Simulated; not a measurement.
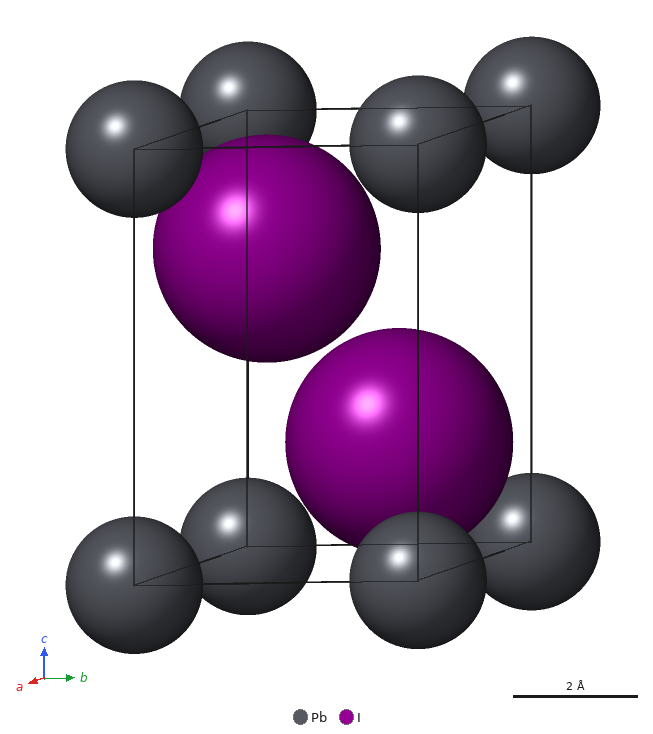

Space-filling representation of a periodic structure, projected slightly off an axis. One conventional unit cell is framed, with atoms on its boundary repeated.

PbI$_{2}$, cadmium iodide (CdI₂, 1T) type, space group P-3m1 (No. 164), a = 4.610 Å, b = 4.610 Å, c = 7.118 Å, α = 90.00°, β = 90.00°, γ = 120.00°. It goes back to a structure type filled with these elements by a generator (whether the compound takes this form wasn't checked). The cell was then strained or its atoms displaced on purpose. It went into a calculation with the program.

This one geometry was computed with an electronic-structure code (DFT, plane waves, PAW) at three levels of theory: HSE06, r2SCAN and PBE.

How does the band gap change with the level of theory?

PBE: a gap of 2.28 eV, direct; r2SCAN: a gap of 2.67 eV, direct; HSE06: a gap of 2.99 eV, direct.

Collect the results in a table.

| level | cutoff (eV) | k-mesh of the run's cell | gap (eV) | pressure (GPa) |
| --- | --- | --- | --- | --- |
| HSE06 | 420 | 6×6×4 | 2.99 | 0.3 |
| r2SCAN | 500 | 6×6×4 | 2.67 | 0.3 |
| PBE | 420 | 6×6×4 | 2.28 | 0.8 |

Gaps are taken on the k-mesh, the band path or extra points of each run.

Wall time of the runs with 3 atoms in the input: PBE single point, 1.8 s; r2SCAN single point, 3.4 s; HSE06 single point, 2.1 min. They ran on 4 threads of Arm Neoverse V2. The times give a sense of scale, and aren't a controlled comparison. The hosts were shared with other jobs. The program was a development build.
